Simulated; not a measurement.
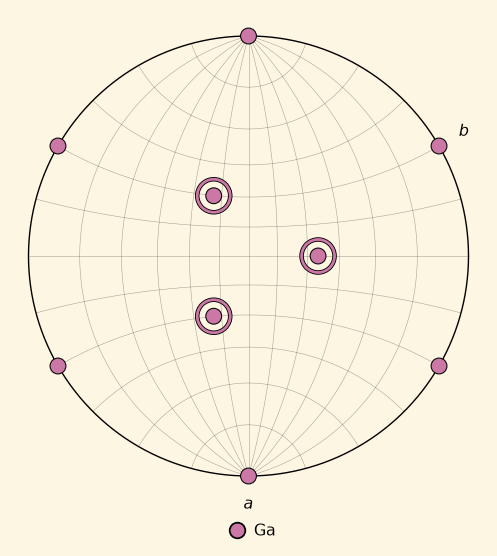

For Ga, the end point of a relaxation with DFT PBE, scalar-relativistic, plane waves, PAW; the starting structure was generated, so it need not be a known form of this composition: directions from one gallium atom at (1/3, 2/3, 3/4) to its bonded neighbours, in stereographic projection down c (filled: above the plane of the page or in it, open: below). The drawing is computed from the coordinates (standard cell, symmetry found to 0.002 Å).

Neighbours are counted up to 3.44 Å for Ga.

```cif
data_structure
_symmetry_space_group_name_H-M 'P 1'
_symmetry_Int_Tables_number 1
_cell_length_a 2.9915
_cell_length_b 2.9915
_cell_length_c 4.9165
_cell_angle_alpha 90.000
_cell_angle_beta 90.000
_cell_angle_gamma 120.000
_cell_volume 38.10
loop_
_atom_site_label
_atom_site_type_symbol
_atom_site_fract_x
_atom_site_fract_y
_atom_site_fract_z
_atom_site_occupancy
Ga1 Ga 0.33333 0.66667 0.75000 1
Ga2 Ga 0.66667 0.33333 0.25000 1
```

Question: How many neighbours are there, and at what angles?

Answer: 12: 6 Ga at 2.99 Å, 6 Ga at 3.00 Å. Angles between bonds: 60° (24×), 90° (12×), 110° (3×), 120° (18×), 147° (6×), 180° (3×).

Question: What is the site's symmetry in the crystal?

Answer: Point group -6m2 (D3h), order 12: one −6 axis, three twofold axes, four mirror planes. In No. 194, P6_3/mmc this is Wyckoff position 2d.

Cost: the PBE cell relaxation behind this (2 atoms in its input) took 19 s of wall time on 2 threads (processor not recorded). The program was a development build.
